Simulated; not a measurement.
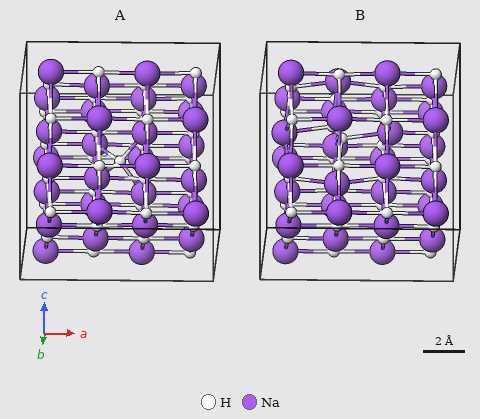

Two geometries of a defect cell of composition H₃₃Na₃₂ (cell charge +1), drawn at one scale. One is the start of a relaxation, the other its converged end. Style: ball-and-stick. Shown: the cell of the calculation (origin shifted), from a free direction.

These are results of DFT, PBEsol, PAW, plane waves, not measurements. (plane-wave cutoff 420 eV; k-point mesh 1 × 1 × 1; mesh shifted by (0.25, 0.25, 0.25); no spin polarisation; atoms relaxed in a fixed cell; force threshold 0.03 eV/Å; at most 80 steps)

**Which geometry has the lower energy?**

Structure B is the relaxed one. The largest move is that of an H atom, 1.63 Å along [−1 −1 1]. By element the largest moves are H 1.63 Å, Na 0.30 Å. The cell doesn't change. Among the contacts that change: H–Na 2.165 → 3.755 Å, H–H 1.999 → 0.768 Å, H–Na 2.350 → 2.924 Å, H–Na 2.343 → 2.872 Å. New near contacts form: H–H (2.00 → 0.77 Å). Near contacts open: H–Na (2.17 → 3.76 Å). Bond angles that change, for instance: H–Na–H 124.1° → 171.8°, H–Na–H 124.5° → 170.8°, H–Na–H 126.1° → 171.1°. The energy falls by 2.727 eV per cell of the calculation in 14 accepted moves (15 points after the start). Largest force component: 0.6 eV/Å at the start, 0.025 eV/Å at the end. The line search rejected the trial step at point 13 of the run, counted from 0.

Limits of the set-up: the cell is charged, on a uniform background, and energies carry no finite-size correction.

Cost: the PBEsol relaxation behind this (65 atoms in its input) took 11 s of wall time on one NVIDIA GB300 GPU, with 8 threads of Arm Neoverse V2. Command: `dft run in.yaml --threads 8 --pin off --max-ram 118750MiB --runs-dir r --events-out ev --progress --plain --backend cuda --devices 0,`. The host was shared with other jobs. The program was a development build.
